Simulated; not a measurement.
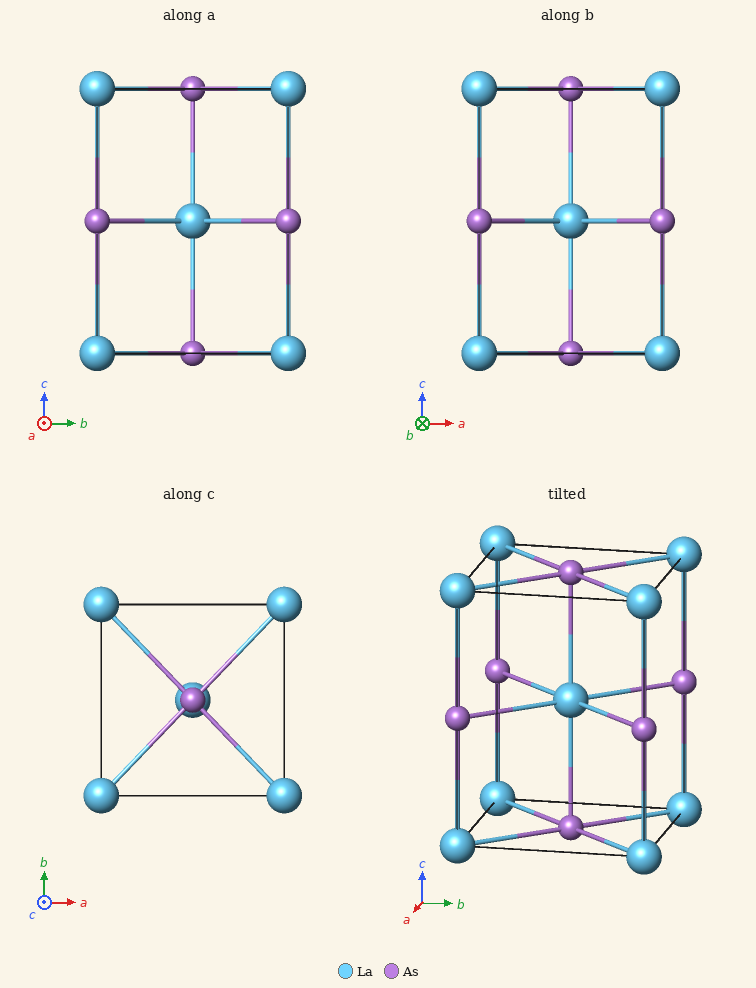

A ball-and-stick rendering, viewed along the a axis, along the b axis, along the c axis and slightly off an axis. The conventional unit cell is drawn as a box.

Lattice parameters: a = 4.292 Å, b = 4.482 Å, c = 6.204 Å, α = 90.00°, β = 90.00°, γ = 90.00°.

Set out the cell and atoms as a table of Wyckoff sites.

Space group Immm (No. 71).
```csv
atom,site,x,y,z
La,2a,0.0000,0.0000,0.0000
As,2c,0.5000,0.5000,0.0000
```

The cell started as a structure type filled with these elements by a generator (whether the compound takes this form wasn't checked). The cell was then strained or its atoms displaced on purpose. The program was used for an electronic-structure calculation on it.

The PBE single point behind this (2 atoms in its input) took 3.8 s of wall time on 4 threads (processor not recorded). The program was a development build.
